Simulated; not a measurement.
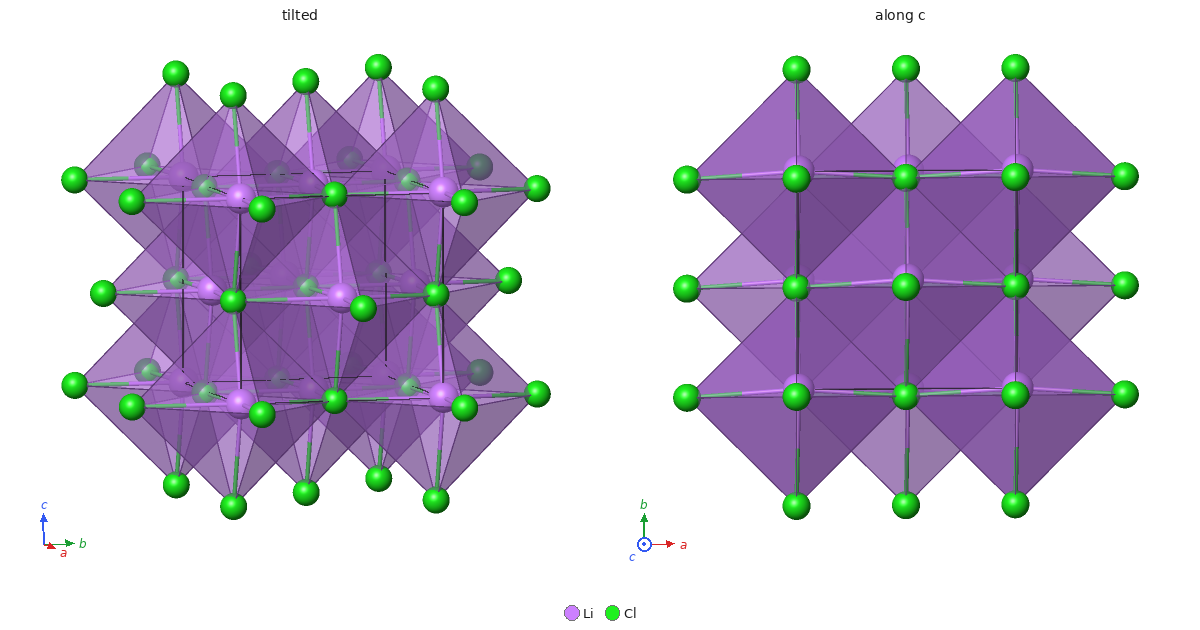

View slightly off an axis and along the c axis, drawn as a polyhedral model. Atoms at the boundary of the drawn cell (a repeat of the simulation cell) (the box) are drawn once for each face, edge or corner they touch. Some atoms of the next cells are drawn as well. Cell: a = 4.90 Å, b = 4.88 Å, c = 4.80 Å, α = 89.85°, β = 90.23°, γ = 89.56°.

Origin: a generated cell, made by putting these elements into a known structure type (the compound may or may not exist in this form), with the atoms shaken; unrelaxed. It was the input of a calculation with the program.

Q: What is this?

A: Formula: LiCl. All rotations and mirrors are lost; the group is P1. It is a distorted form of a face-centred cubic structure, space group Fm-3m (No. 225) within 0.45 Å: rock salt (NaCl type). In the cell are 4 Li, 4 Cl, which makes 4 formula units. The polyhedra are LiCl6 octahedra; they share corners and edges. Each Li has six Cl in a distorted octahedral arrangement at about 2.3 to 2.6 Å. Cl bonds to six Li in a distorted octahedral arrangement at about 2.3 to 2.6 Å.

Level of theory and settings: unnamed code, DFT, PAW plane waves, r2SCAN, 500 eV cutoff, k-points about 0.38 Å⁻¹ apart, Fermi-Dirac smearing of 0.1 eV, no spin polarisation.

Q: Is it conducting or gapped at this level?

A: An insulator at this level, with a gap of 8.06 eV on the k-mesh.

Q: How are the electrons shared out in a Bader analysis?

A: Li +0.90 e; Cl -0.90 e.

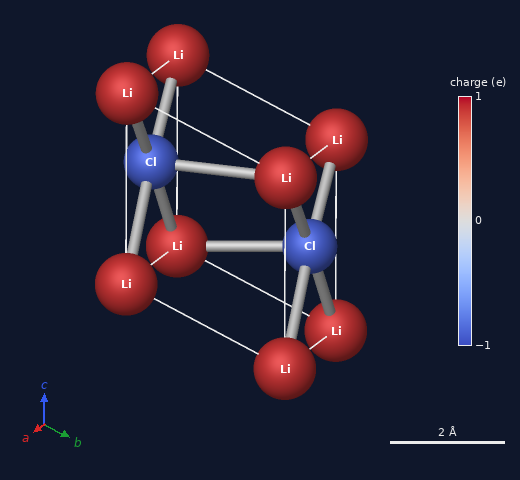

The atoms coloured by those charges. The run's cell of 2 atoms is drawn in a reduced setting, so axes and origin can differ from the first picture.

Q: Is the structure relaxed at this level of theory?

A: No. The largest force is 0.34 eV/Å. The pressure is 8.1 GPa, so the cell would expand.

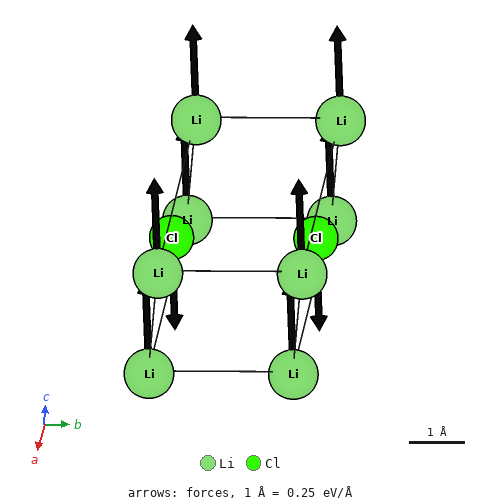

The forces as arrows. The run's cell of 2 atoms is drawn in a reduced setting, so axes and origin can differ from the first picture.

Cost: the run behind this (2 atoms in its input) took 18 s of wall time on one thread (processor not recorded). The program was a development build.
